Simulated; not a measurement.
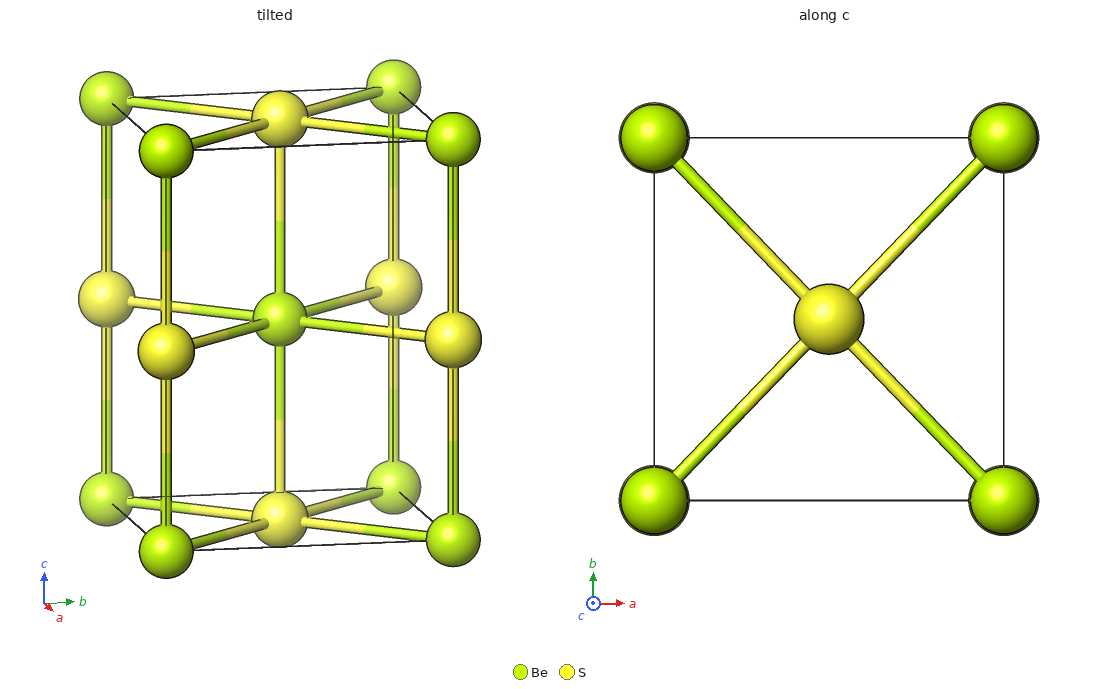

Crystal structure, ball-and-stick style, seen slightly off an axis and along the c axis. The frame is the conventional unit cell; atoms at its boundary are shown with their periodic copies.

BeS, space group Immm (No. 71), a = 3.217 Å, b = 3.338 Å, c = 4.635 Å, α = 90.00°, β = 90.00°, γ = 90.00°. Starting structure: a structure type filled with these elements by a generator (whether the compound takes this form wasn't checked). The cell was then strained or its atoms displaced on purpose. It went into a calculation with the program.

This one geometry was computed with an electronic-structure code (DFT, plane waves, PAW) at three levels of theory: HSE06, r2SCAN and PBE. It was relaxed with r2SCAN and then strained.

**Which level gives the highest pressure at this volume, and what does that say about its equilibrium volume?**

Highest: r2SCAN (0.1 GPa) and PBE (-0.3 GPa), which points to the largest equilibrium volume. Lowest, with the smallest volume: HSE06 (-1.7 GPa). Levels within 0.5 GPa of each other can't be told apart.

**How does the band gap change with the level of theory?**

PBE: a gap of 0.70 eV, indirect; r2SCAN: a gap of 1.05 eV, indirect; HSE06: a gap of 1.46 eV, indirect.

**Collect the results in a table.**

| level | cutoff (eV) | k-mesh of the run's cell | gap (eV) | pressure (GPa) |
| --- | --- | --- | --- | --- |
| HSE06 | 420 | 6×6×6 | 1.46 | -1.7 |
| r2SCAN | 500 | 10×10×10 | 1.05 | 0.1 |
| PBE | 420 | 10×10×10 | 0.70 | -0.3 |

Gaps are taken on the k-mesh, the band path or extra points of each run.

Wall times with 2 atoms in the input: PBE single point, 2.7 s; r2SCAN single point, 4.8 s; HSE06 single point, 41 s. They ran on 4 threads of Intel Xeon Platinum 8259CL (Skylake/Cascade Lake). Launch command: `dft run input.yaml --threads 4 --pin off --max-ram 3686MiB --backend cpu --events-out ev --progress --plain --runs-dir out`. The times give a sense of scale, and aren't a controlled comparison. The hosts were shared, so the times are rough. The program was a development build.
